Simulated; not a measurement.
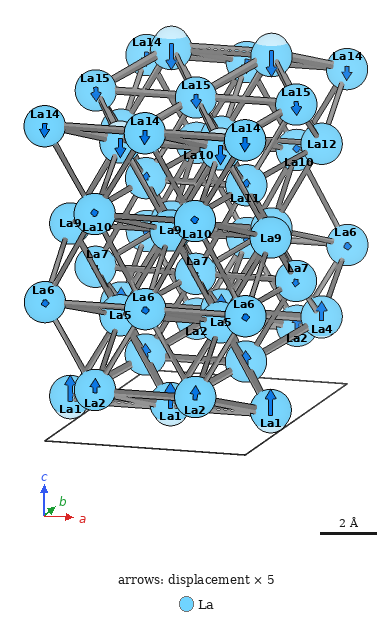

This is a relaxation of a slab of composition La (cut from the P6_3/mmc phase). The starting structure is drawn faded, the final one solid; blue arrows show the displacements, magnified 5 times.

Style: ball-and-stick. Shown: the 2 × 1 repeat of the cell, outlined in the plane, without the vacuum, slightly off an axis.

The slab is the (1 0 0) face of La.

Level of theory: DFT PBE, scalar-relativistic, plane waves, PAW.

The input:
```yaml
crystal:
  lattice:
    - [3.768788391, 0.0, 0.0]
    - [0.0, 12.0770226936, 0.0]
    - [0.0, 0.0, 26.9675104563]
  atoms:
    - { symbol: La, position: [0.0, 0.25, 0.278112435] }
    - { symbol: La, position: [0.5, 0.0, 0.3184556287] }
    - { symbol: La, position: [0.5, 0.5, 0.3184556287] }
    - { symbol: La, position: [0.0, 0.75, 0.3587988223] }
    - { symbol: La, position: [0.5, 0.25, 0.3991420159] }
    - { symbol: La, position: [0.0, 0.0, 0.4394852096] }
    - { symbol: La, position: [0.0, 0.5, 0.4394852096] }
    - { symbol: La, position: [0.5, 0.75, 0.4798284032] }
    - { symbol: La, position: [0.0, 0.25, 0.5201715968] }
    - { symbol: La, position: [0.5, 0.0, 0.5605147904] }
    - { symbol: La, position: [0.5, 0.5, 0.5605147904] }
    - { symbol: La, position: [0.0, 0.75, 0.6008579841] }
    - { symbol: La, position: [0.5, 0.25, 0.6412011777] }
    - { symbol: La, position: [0.0, 0.0, 0.6815443713] }
    - { symbol: La, position: [0.0, 0.5, 0.6815443713] }
    - { symbol: La, position: [0.5, 0.75, 0.721887565] }
basis:
  ecutwfc: 420
kpoints:
  mp_grid: { grid: [9, 3, 1] }
hamiltonian:
  xc: pbe
scf:
  occupations: { method: gaussian, width: 0.1 }
output:
  forces: true
  eigenvalues: true
  write_density: true
  write_potential: true
  elf: true
  volumetric_format: npy
relax:
  adjacent_minimum: "off"
  f_tol: 0.02
  max_steps: 60
efield:
  axis: 3
  dipole_correction: true
  ramp_width: 0.04
```

Launched with:
```bash
dft run input.yaml --threads 4 --pin off --max-ram 10240MiB --backend cpu --events-out ev --progress --plain --runs-dir out
```

### What happened in the run?

The largest moves relative to the structure's centre, 0.20 Å, are those of La1 and La16. La16 goes along the normal (−c). The cell stays as it was. Among the contacts that change: La12–La16 3.769 → 3.622 Å, La10–La14 3.769 → 3.625 Å, La6–La10 3.769 → 3.868 Å, La10–La13 3.722 → 3.626 Å. The energy falls by 0.140 eV per cell of the calculation in 2 accepted moves (3 points after the start). Largest force component: 0.26 eV/Å at the start, 0.019 eV/Å at the end. 1 step only repeated the SCF at the same geometry.

Cost: the PBE relaxation behind this (16 atoms in its input) took 4.9 min on 4 threads of Arm Neoverse V1, with a peak memory of 3.4 GiB. The host was shared, and the program was a development build.
